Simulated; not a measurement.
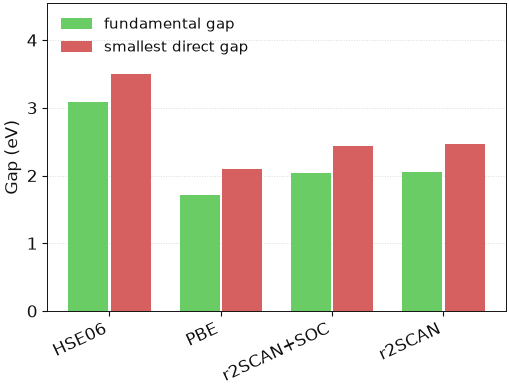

Gaps of SrTiO₃, space group Pm-3m, 5 atoms in the cell, cubic perovskite type, hydrostatic strain +3.0%, at several levels of theory on one cell (plane waves and PAW; edges over the mesh and the special points).

> How does the gap depend on the level, and does its kind change?

In rising order: PBE 1.71 eV, r2SCAN+SOC 2.04 eV, r2SCAN 2.05 eV and HSE06 3.09 eV. It is indirect at every level.

Cost: 4 timed runs behind this (inputs of 5 atoms) took 1.4 to 15 s of wall time each, on 2 threads of AMD EPYC 7R13 (Zen 3), plus one NVIDIA H100 GPU for 2 of the runs. The hosts were shared with other jobs. The program was a development build.
